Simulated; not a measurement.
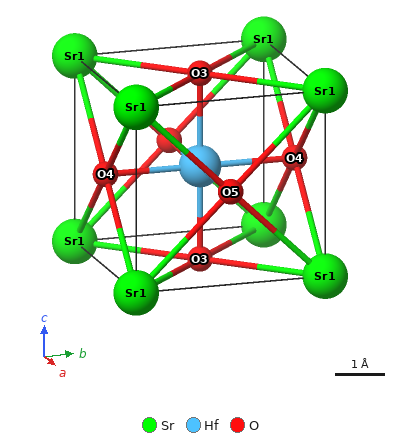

*The structure (ball-and-stick view of the cell of the calculation, seen slightly off an axis; atoms are numbered from 1 in the order of the input).*

**Band-structure calculation of SrHfO3**

System: SrHfO3 (P4/mmm, 5 atoms in the cell).
Method: DFT, r2SCAN, plane waves, PAW, no spin polarisation.

The structure was built on a prototype by a generator; it need not be a known phase. The geometry comes from this level: r2SCAN (a point of a series of strains). It belongs to a series of runs on one base structure; here: uniaxial_z strain -3.0%. Figures and captions count atoms from 1; the log counts them from 0 in places.

### Input file
```yaml
crystal:
  lattice:
    - [4.1180616823, 0.0, 0.0]
    - [0.0, 4.1180616823, 0.0]
    - [0.0, 0.0, 3.9945198319]
  atoms:
    - { symbol: Sr, position: [0.0, 0.0, 0.0] }
    - { symbol: Hf, position: [0.5, 0.5, 0.5] }
    - { symbol: O, position: [0.5, 0.5, 0.0] }
    - { symbol: O, position: [0.5, 0.0, 0.5] }
    - { symbol: O, position: [0.0, 0.5, 0.5] }
kpoints:
  mp_grid: { grid: [6, 6, 6] }
  band_path:
    path: [[0.0, 0.0, 0.0], [0.0, 0.5, 0.0], [0.5, 0.5, 0.0], [0.5, 0.5, 0.5]]
    npoints: 1
hamiltonian:
  xc: r2scan
scf:
  occupations: { method: fixed }
  n_extra_bands: 5
output:
  forces: true
  stress: true
  eigenvalues: true
  write_density: true
  write_potential: true
  elf: true
  volumetric_format: npy
```

Launched with:
```bash
dft run input.yaml --threads 2 --pin off --max-ram 29491MiB --backend cpu --events-out ev --progress --plain --runs-dir out
```

### Log
```
scf.n_extra_bands = 5 over 27 filled bands (N_el = 54.0): the run solves 32 bands
Engine: dft, x86_64-unknown-linux-gnu
Pseudopotentials: kind: paw
Pseudopotential: Sr, paw, valence charge 10, recommended cutoff 500 eV (meta_gga), Sr.paw
Pseudopotential: Hf, paw, valence charge 26, recommended cutoff 500 eV (meta_gga), Hf.paw
Pseudopotential: O, paw, valence charge 6, recommended cutoff 500 eV (meta_gga), O.paw
Functional definition: r2SCAN
  parameter k0 = 0.174
  parameter k1 = 0.065
  parameter a1 = 4.9479
  exchange = r2scan_x(k0 = k0, k1 = k1, a1 = a1)
  correlation = r2scan_c
Crystal: 5 atoms, lattice volume = 67.741 Å³
Basis set: ecut = 500 eV, 1743 PW (Γ), exchange–correlation on 128×128×120 points (64 copies of the dense FFT grid, shifted against one another)
Bands: 32, of which v1, the nominal top of the filled ones, is band 27 counted from 1 (26 counted from 0)
Symmetry: 16 space group operations
Space group: P4/mmm (ITA 123), of the structure as read, at distance tolerance 4.1e-5 Å
k-points: 40 of 216
Non-local potential: Sr, projectors of the file, l = 0: 3, l = 1: 2, l = 2: 2
Non-local potential: Hf, projectors of the file, l = 0: 3, l = 1: 2, l = 2: 2, l = 3: 3
Non-local potential: O, projectors of the file, l = 0: 2, l = 1: 2, l = 2: 1
PAW form: soft (Blöchl's): semilocal exchange-correlation on the pseudo side does not see the compensation charge
PAW frozen core: Sr, regenerated for the run's functional (the file was generated under x = pbe(κ = 0.804, μ = 0.2195149727645171), c = pbe(β = 0.06672455060314922))
PAW frozen core: Hf, regenerated for the run's functional (the file was generated under x = pbe(κ = 0.804, μ = 0.2195149727645171), c = pbe(β = 0.06672455060314922))
PAW frozen core: O, regenerated for the run's functional (the file was generated under x = pbe(κ = 0.804, μ = 0.2195149727645171), c = pbe(β = 0.06672455060314922))
PAW one-centre angular grid: Sr, 302 points (default); XC on 160 Gauss nodes
PAW one-centre angular grid: Hf, 974 points (default); XC on 160 Gauss nodes
PAW one-centre angular grid: O, 302 points (default); XC on 160 Gauss nodes
Initial density: superposition of atomic densities (neutral atoms: chi_scale 0, normalization atom), corrected by the library's trained network
Initial wavefunctions: pseudopotential atomic-orbital guess
Functional: x = r2scan, c = r2scan; τ floored in thin density (d = 2e-4 eV/Å³)
SCF iter   1: F=—  HF=-21004.008616 eV  |F-HF|=—  |Δ(HF+E_count)|=         —  Δρ=8.70e-3  dr2=4.96e-2  dr2_τ=2.55e-1  ethr=1.77e-3  ⟨swp⟩=5.5  Hψ=4787  notcnv=0  defer=82
preconditioner: auto → Resta (q_TF=auto, 2.627 Å⁻¹)  ε∞=4.1  [insulator: Δε(μ)=4.417 eV  Ē_g=18.097 eV  n_scr=18 (ndim 8)  ℏωp=31.9 eV  f_vac=0.015  ε∞_Penn≈4.1]
SCF iter   2: F=—  HF=-21004.119573 eV  |F-HF|=—  |Δ(HF+E_count)|=   1.11e-1  Δρ=4.53e-3  dr2=1.02e-2  dr2_τ=1.76e-3  ethr=9.19e-5  ⟨swp⟩=3.2  Hψ=2861  notcnv=0  defer=112
SCF iter   3: F=—  HF=-21004.118150 eV  |F-HF|=—  |Δ(HF+E_count)|=   1.42e-3  Δρ=2.88e-3  dr2=2.70e-3  dr2_τ=4.67e-4  ethr=1.89e-5  ⟨swp⟩=2.6  Hψ=2002  notcnv=0  defer=115
SCF iter   4: F=—  HF=-21004.117848 eV  |F-HF|=—  |Δ(HF+E_count)|=   3.02e-4  Δρ=6.70e-4  dr2=3.07e-4  dr2_τ=6.08e-5  ethr=5.00e-6  ⟨swp⟩=2.9  Hψ=2087  notcnv=0  defer=115
SCF iter   5: F=—  HF=-21004.117828 eV  |F-HF|=—  |Δ(HF+E_count)|=   2.00e-5  Δρ=2.23e-4  dr2=1.78e-5  dr2_τ=2.55e-6  ethr=5.68e-7  ⟨swp⟩=2.1  Hψ=2103  notcnv=0  defer=115
SCF iter   6: F=—  HF=-21004.117829 eV  |F-HF|=—  |Δ(HF+E_count)|=   9.24e-7  Δρ=7.38e-5  dr2=2.89e-6  dr2_τ=4.82e-7  ethr=3.29e-8  ⟨swp⟩=2.0  Hψ=2304  notcnv=0  defer=105
SCF iter   7: F=—  HF=-21004.117829 eV  |F-HF|=—  |Δ(HF+E_count)|=   4.73e-7  Δρ=1.98e-5  dr2=1.76e-7  dr2_τ=3.57e-8  ethr=5.34e-9  ⟨swp⟩=2.0  Hψ=2106  notcnv=0  defer=105
SCF iter   8: F=-21004.117829 eV  HF=-21004.117829 eV  |F-HF|=3.62e-8  |Δ(HF+E_count)|=   2.53e-8  Δρ=1.02e-5  dr2=6.34e-8  dr2_τ=7.49e-9  ethr=1.85e-10  ⟨swp⟩=18.5  Hψ=11808  notcnv=0
SCF 1 converged in 8 iterations: F = -21004.117829 eV  dr2 = 6.34e-8
  greatest PAW one-centre occupation: 0.999 electrons in one spin orbital (limit 2), on the Hf atom at site 1 (counted from 0), in its partial waves of l = 3
```

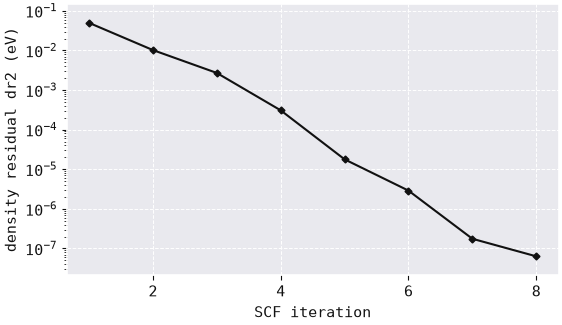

*Convergence of the self-consistent field: density residual dr2 against the SCF iteration.*

The residual falls at every step.

```
NSCF: frozen V_eff on 4 k-points
SCF converged after 8 iterations
Free energy (F): -21004.117829 eV
Harris-Foulkes:  -21004.117829 eV  (|F-HF|=3.62e-8)
Internal energy: -21004.117829 eV  (E = F + TS)
E sigma→0 (E₀):  -21004.117829 eV
Fermi energy:    11.051412 eV
--- Per-component energies (eV) ---
  E_band       = -133.651810
  E_kinetic    = 1202.698331
  E_local      = -8184.850737  (includes V_loc(G=0)·N_el)
  E_nonlocal   = -902.387235
  E_hartree    = 3617.267106
  E_xc         = -671.216370
  E_vxc        = -793.578057  (∫ρ·V_xc dr)
  E_paw        = -10149.829514  (= ΣΔE_a)
  E_vpaw       = 1265.508931  (= ΣTr[D̂ρ^β])
  E_aug_tail   = 0.003047  (compensation charges beyond the density's cutoff)
  E_vtau       = 44.413857  (kinetic-family band-sum trace: ∫τ·v_τ [+ j·A + Jᵃ·Aᵃ] dr)
  E_ewald      = -5915.882120
  E_core_change = 0.079663  (= ΣΔE_core)
  E_smearing   = -0.000000  (= −TS)
  E_closure    = 0.000000  (closes the sum)
  Σ components = -21004.117829   (vs F -21004.117829, Δ=0.00e0)
--- Forces (eV/Å), atoms counted from 1 ---
  atom   1  Sr    -0.00000000     0.00000000     0.00000000
  atom   2  Hf     0.00000000     0.00000000     0.00000000
  atom   3  O      0.00000000     0.00000000     0.00000000
  atom   4  O      0.00000000     0.00000000     0.00000000
  atom   5  O      0.00000000     0.00000000     0.00000000
  max |Σ_I F_I| component: 1.33e-28 eV/Å
--- Stress (GPa, compression-positive) ---
        2.504427       0.000000       0.000000
        0.000000       2.504427       0.000000
        0.000000       0.000000      12.966819
  P = ⅓ Tr σ = 5.9919 GPa (59.919 kbar)
--- Band table (eV; the first three rows and the last of 40) ---
  k-point 0: bands = ["-49.9603", "-23.2277", "-18.1954", "-18.1551", "-18.1551", "-7.0010", "-6.3720", "-6.2383", "-4.5841", "-4.5841", "-4.5559", "1.7023", "1.7100", "1.7100", "1.7665", "1.7665", "1.7732", "1.7827", "8.9217", "8.9217", "9.1446", "9.9797", "9.9797", "10.0689", "10.8387", "10.8387", "10.9622", "15.3584", "15.5314", "15.5314", "16.5589", "16.7100"]
  k-point 1: bands = ["-49.9600", "-23.2245", "-18.2611", "-18.1530", "-18.1530", "-6.9176", "-6.2524", "-6.2306", "-4.5771", "-4.5771", "-4.4500", "1.7112", "1.7112", "1.7278", "1.7713", "1.7713", "1.7723", "1.7823", "8.7115", "8.8629", "8.8629", "9.6916", "9.6916", "9.8650", "10.0852", "10.7481", "10.7481", "15.4926", "16.2501", "16.2501", "17.0003", "17.2626"]
  k-point 2: bands = ["-49.9593", "-23.2181", "-18.3874", "-18.1489", "-18.1489", "-6.9853", "-6.2152", "-5.7045", "-4.5630", "-4.5630", "-4.2635", "1.7130", "1.7130", "1.7704", "1.7816", "1.7820", "1.7820", "1.8040", "7.3831", "8.7506", "8.7506", "9.1393", "9.1783", "9.1783", "9.5050", "10.6479", "10.6479", "15.8145", "17.7525", "17.7525", "17.9388", "18.1612"]
  k-point 39: bands = ["-49.9574", "-23.1950", "-18.4413", "-18.3220", "-18.3220", "-5.4091", "-5.4091", "-5.3400", "-4.7651", "-4.7318", "-4.7318", "1.7801", "1.7934", "1.7934", "1.7962", "1.8588", "1.8588", "1.8917", "6.4948", "6.8740", "7.1109", "7.3612", "7.3612", "7.5970", "10.9930", "11.0514", "11.0514", "17.9571", "18.0944", "18.0944", "19.9436", "20.2797"]
```

### File bands.tsv
```
# k_distance	band_0	band_1	band_2	band_3	band_4	band_5	band_6	band_7	band_8	band_9	band_10	band_11	band_12	band_13	band_14	band_15	band_16	band_17	band_18	band_19	band_20	band_21	band_22	band_23	band_24	band_25	band_26	band_27	band_28	band_29	band_30	band_31
# fermi_ev = 11.051412
# lock_threshold_ev = 1e-6
# [0, 0, 0] at k_distance = 0.000000
# [0, 0.5, 0] at k_distance = 0.762881
# [0.5, 0.5, 0] at k_distance = 1.525763
# [0.5, 0.5, 0.5] at k_distance = 2.312238
# levels_relative_to = fermi_ev
# free_energy_ev = -21004.117829
# largest_residual_norms_ev = 1.779e-3 6.032e-4 1.100e-3 1.027e-3 6.237e-4 1.021e-3 1.286e-3 1.882e-3 6.780e-4 1.088e-3 1.708e-3 9.435e-4 7.555e-4 9.917e-4 1.577e-3 8.898e-4 7.521e-4 7.937e-4 1.854e-3 2.664e-3 2.355e-3 2.538e-3 2.743e-3 2.853e-3 4.131e-3 2.313e-3 2.577e-3 1.381e-3 1.935e-3 2.270e-3 1.731e-3 2.789e-3
0.000000	-61.011716	-34.279113	-29.246821	-29.206514	-29.206514	-18.052427	-17.423432	-17.289716	-15.635503	-15.635503	-15.607327	-9.349095	-9.341426	-9.341426	-9.284946	-9.284946	-9.278258	-9.268750	-2.129717	-2.129717	-1.906823	-1.071679	-1.071679	-0.982538	-0.212710	-0.212710	-0.089259	4.306982	4.479961	4.479961	5.507481	5.658625
0.762881	-61.010909	-34.270555	-29.382992	-29.241371	-29.200884	-18.211265	-17.380754	-16.480418	-15.616837	-15.586871	-15.256768	-9.345012	-9.335949	-9.288896	-9.273722	-9.269799	-9.265654	-9.222621	-4.132191	-2.233198	-2.167756	-2.075565	-2.005493	-1.939064	-1.695607	-0.411539	-0.290979	5.034999	7.153411	7.216716	7.274666	7.323100
1.525763	-61.010106	-34.259025	-29.383600	-29.383600	-29.236242	-17.754917	-16.872993	-16.872993	-15.556575	-15.265324	-15.265324	-9.337499	-9.274697	-9.274697	-9.268788	-9.254281	-9.202189	-9.202189	-4.350085	-4.198293	-3.962549	-2.393933	-2.393933	-1.531399	-1.531398	-0.690100	-0.145722	7.220229	7.220229	7.521709	7.581396	8.996846
2.312238	-61.008799	-34.246413	-29.492722	-29.373409	-29.373409	-16.460497	-16.460497	-16.391456	-15.816518	-15.783223	-15.783223	-9.271271	-9.258037	-9.258037	-9.255246	-9.192597	-9.192597	-9.159713	-4.556615	-4.177420	-3.940556	-3.690190	-3.690190	-3.454439	-0.058371	0.000000	0.000000	6.905713	7.043016	7.043016	8.892174	9.228273
```

### File rho_z.tsv
```
# z_ang	rho[e/angstrom^3]
# format = dft-planar-average/11
# lattice	4.118061682	0.000000000	0.000000000
# lattice	0.000000000	4.118061682	0.000000000
# lattice	0.000000000	0.000000000	3.994519832
# sites	5
# site	38	0.000000000	0.000000000	0.000000000
# site	72	2.059030841	2.059030841	1.997259916
# site	8	2.059030841	2.059030841	0.000000000
# site	8	2.059030841	0.000000000	1.997259916
# site	8	0.000000000	2.059030841	1.997259916
0.000000	7.820617e-1
0.133151	7.576121e-1
0.266301	6.820257e-1
0.399452	5.634179e-1
0.532603	4.306253e-1
0.665753	3.154268e-1
0.798904	2.348200e-1
0.932055	1.970587e-1
1.065205	2.109332e-1
1.198356	2.954482e-1
1.331507	4.840117e-1
1.464657	8.151852e-1
1.597808	1.291812e0
1.730959	1.826081e0
1.864109	2.253414e0
1.997260	2.416884e0
2.130411	2.253414e0
2.263561	1.826081e0
2.396712	1.291812e0
2.529863	8.151852e-1
2.663013	4.840117e-1
2.796164	2.954482e-1
2.929315	2.109332e-1
3.062465	1.970587e-1
3.195616	2.348200e-1
3.328767	3.154268e-1
3.461917	4.306253e-1
3.595068	5.634179e-1
3.728219	6.820257e-1
3.861369	7.576121e-1
```

### File v_z.tsv
```
# z_ang	v_es[eV]	v_tot[eV]
# format = dft-planar-average/11
# xc	r2scan
# density_cutoff_ev	2000
# datasets	Sr=:simpson_from_first_knot:soft:shift=0	Hf=:simpson_from_first_knot:soft:shift=0	O=:simpson_from_first_knot:soft:shift=0
# lattice	4.118061682	0.000000000	0.000000000
# lattice	0.000000000	4.118061682	0.000000000
# lattice	0.000000000	0.000000000	3.994519832
# sites	5
# site	38	0.000000000	0.000000000	0.000000000
# site	72	2.059030841	2.059030841	1.997259916
# site	8	2.059030841	2.059030841	0.000000000
# site	8	2.059030841	0.000000000	1.997259916
# site	8	0.000000000	2.059030841	1.997259916
0.000000	-2.500221e0	-1.499227e1
0.133151	-1.700140e0	-1.410818e1
0.266301	4.923920e-1	-1.155437e1
0.399452	3.553954e0	-7.842493e0
0.532603	6.818545e0	-3.737121e0
0.665753	9.564934e0	-4.346705e-2
0.798904	1.109663e1	2.273807e0
0.932055	1.164038e1	3.123175e0
1.065205	1.151717e1	2.797583e0
1.198356	1.086554e1	1.437270e0
1.331507	9.434442e0	-1.314261e0
1.464657	7.021973e0	-5.219788e0
1.597808	4.596733e0	-9.062445e0
1.730959	2.645959e0	-1.221764e1
1.864109	1.340620e0	-1.421310e1
1.997260	8.788314e-1	-1.489865e1
2.130411	1.340620e0	-1.421310e1
2.263561	2.645959e0	-1.221764e1
2.396712	4.596733e0	-9.062445e0
2.529863	7.021973e0	-5.219788e0
2.663013	9.434442e0	-1.314261e0
2.796164	1.086554e1	1.437270e0
2.929315	1.151717e1	2.797583e0
3.062465	1.164038e1	3.123175e0
3.195616	1.109663e1	2.273807e0
3.328767	9.564934e0	-4.346705e-2
3.461917	6.818545e0	-3.737121e0
3.595068	3.553954e0	-7.842493e0
3.728219	4.923920e-1	-1.155437e1
3.861369	-1.700140e0	-1.410818e1
```

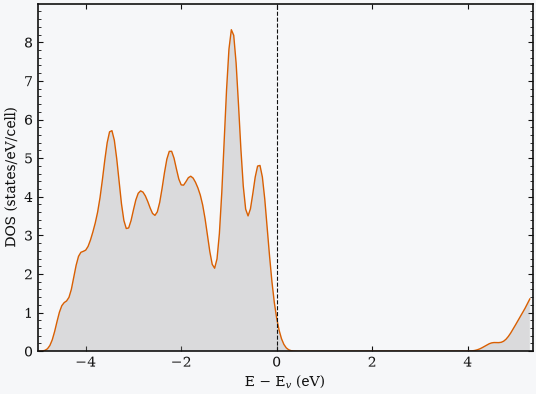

*Density of states (the curve is built from the levels of the k mesh with Gaussians 0.3 eV wide, which also blur the band edges), with energies from the valence-band top.*

There is a gap of 4.31 eV on the k-point mesh. Small ripples come from the finite k-point mesh.

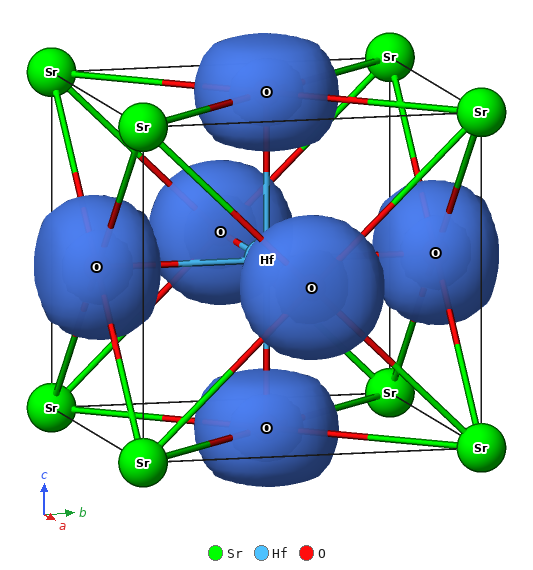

*Isosurface of the ELF at 0.75 (blue), seen slightly off an axis. Only the valence region is drawn (cores and ρ < 0.01 e/Å³ removed). Sticks mark near contacts. The outline is the cell set on symmetry axes.*

Profiles from the grid: Hf–O (2.00 Å): the ELF peaks at about 0.85 in the valence shell of O, 0.6 Å from its nucleus, and drops to about 0.20 between the two atoms. Sr–O (2.87 Å): the ELF is about 0.05 at the midpoint (two separate closed shells). The plotted fields are those of the smooth pseudo-waves, so they aren't physical inside the PAW spheres.

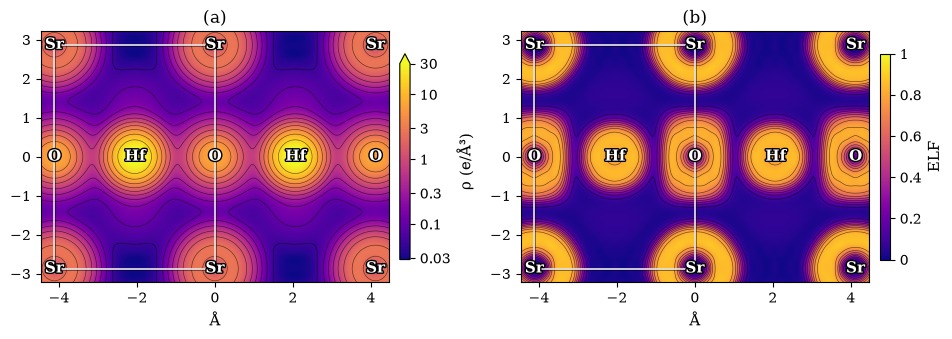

*(a) valence charge density (pseudo); (b) ELF on the (011̄) plane of the conventional cell.*

The section cuts through Sr, Hf and O sites. Sr–O (2.87 Å): the density is about 0.12 e/Å³ at the midpoint; the ELF is about 0.05 at the midpoint, which marks a largely ionic contact. Hf–O (2.06 Å): ρ is about 0.81 e/Å³ halfway; the ELF peaks at about 0.85 in the valence shell of O, 0.6 Å from its nucleus, and drops to about 0.15 between the two atoms. Away from the nuclei the density in this plane falls to 0.03 e/Å³ at its lowest. The strong features right at Sr and Hf lie inside the PAW spheres (semicore, d or f shells) and say nothing about bonding.

### Results in brief

| quantity | value |
| --- | --- |
| outcome | converged |
| space group (tolerance 0.01 Å) | P4/mmm (123) |
| electrons treated | 54 |
| free energy | −21004.1178 eV |
| Fermi energy | 11.051 eV |
| gap on the k-point mesh | 4.31 eV |
| pressure | 5.99 GPa |
| largest force (length of the vector) | under 0.001 eV/Å |
| hardware | 2 threads of AMD EPYC (Zen 3), 1656 GiB of memory available, shared host |
| wall time | 5.9 s (CPU time 11 s) |
| peak memory | 0.66 GiB |

Spin–orbit coupling is left out, which matters for Hf.
